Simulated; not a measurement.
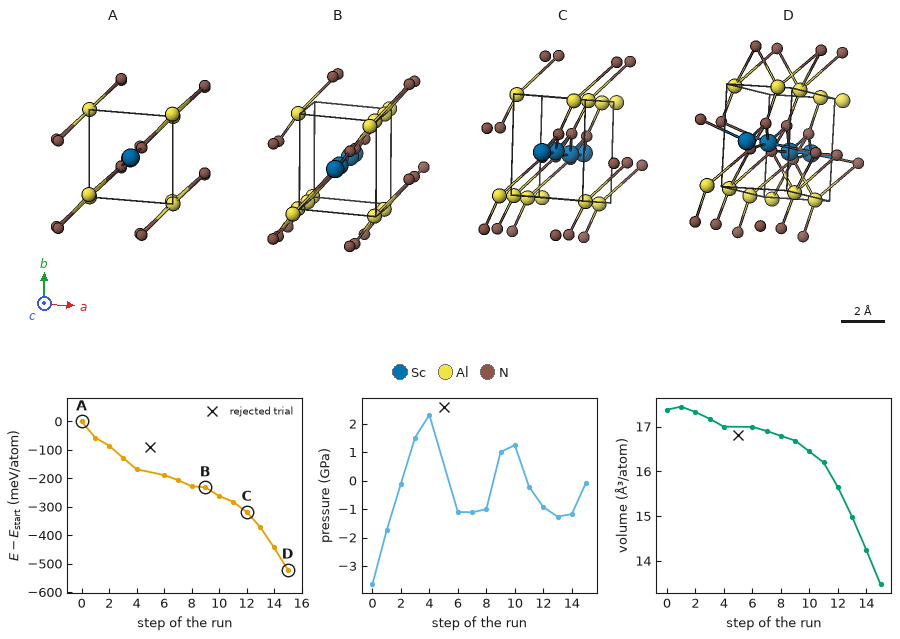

Frames of a relaxation of solid ScAlN₂ (a generated structure, set up in P1) (coarse preliminary run), marked on the history of the run. A ball-and-stick model of the cell of the calculation, reduced to other axes, seen along the c axis. Lengths and directions refer to the drawn axes.

Level of theory: DFT PBE, scalar-relativistic, plane waves, PAW.

Input
```yaml
crystal:
  lattice:
    - [2.7997013106, -3.0279332611, 0.111470184]
    - [2.6712444862, 2.9116773417, 0.0362328609]
    - [0.230146096, -0.106097559, 8.5681574219]
  atoms:
    - { symbol: Sc, position: [0.4826436596, 0.4909996083, 0.2489700837] }
    - { symbol: Sc, position: [0.4921959081, 0.4988518502, 0.7444239574] }
    - { symbol: Al, position: [0.0024046924, 0.0047752448, 0.2490767629] }
    - { symbol: Al, position: [0.027600983, -0.0033839631, 0.7578436906] }
    - { symbol: "N", position: [0.3845410589, 0.384248363, 0.0033220816] }
    - { symbol: "N", position: [0.3671785868, 0.384924809, 0.4942583533] }
    - { symbol: "N", position: [0.6145029948, 0.6299312334, 0.0046645193] }
    - { symbol: "N", position: [0.6289321163, 0.6096528544, 0.4974405513] }
basis:
  ecutwfc: 420
kpoints:
  mp_grid: { grid: [6, 6, 4] }
hamiltonian:
  xc: pbe
scf:
  occupations: { method: gaussian, width: 0.2 }
  lower_state_search: "off"
output:
  forces: true
  stress: true
  eigenvalues: true
relax:
  adjacent_minimum: "off"
  f_tol: 0.025
  max_steps: 60
  cell: { stress_tol: 0.25 }
```

Run as
```bash
dft run input.yaml --threads 1 --pin off --max-ram 2560MiB --backend cpu --events-out ev --progress --plain --runs-dir out
```

Question: Describe the path.

Answer: The run was cut off at its time limit before the relaxation converged, so the last structure is only a point on the way. After 14 accepted moves (15 points after the start) the energy has fallen by 521 meV per atom. The largest force component goes from 3.6 to 1.3 eV/Å. The pressure goes from −3.65 to −0.07 GPa. The line search rejected the trial step at point 5 of the run, counted from 0. Al3 moves most relative to the cell: 0.81 Å along [−1 0 −1]. Largest moves by element: Al 0.81 Å, N 0.62 Å, Sc 0.34 Å. The volume changes by −22.5 %, with a 3.952 → 3.244 Å (−17.9 %), b 4.125 → 4.840 Å (+17.3 %), c 8.572 → 8.163 Å (−4.8 %), α 93.1° → 86.9°, β 91.0° → 122.6°, γ 94.7° → 90.6°. Some distances before and after: Sc2–N6 4.155 → 2.408 Å, Sc1–N5 4.137 → 2.433 Å, Sc2–N7 4.141 → 2.527 Å, Sc1–N8 4.152 → 2.564 Å. New near contacts form, among them: Sc1–N5 (4.14 → 2.43 Å), Sc2–N6 (4.16 → 2.41 Å). Among the angles between lasting bonds that change: N6–Sc2–N7 178.5° → 155.9°, N7–Sc2–N8 144.9° → 122.6°, Sc2–N6–N8 68.9° → 87.5°. The space group stays P1 (No. 1). The run took 9.8 min on 1 thread of Arm Neoverse V2 (shared host), peak memory 0.63 GiB. From step 0 to 9: Al3 moves most (0.60 Å), volume −4.0 %, energy −232 meV per atom. From step 9 to 12: Al3 moves most (0.28 Å), volume −6.2 %, energy −85.9 meV per atom. From step 12 to 15: Al3 moves most (0.15 Å), volume −13.9 %, energy −203 meV per atom.
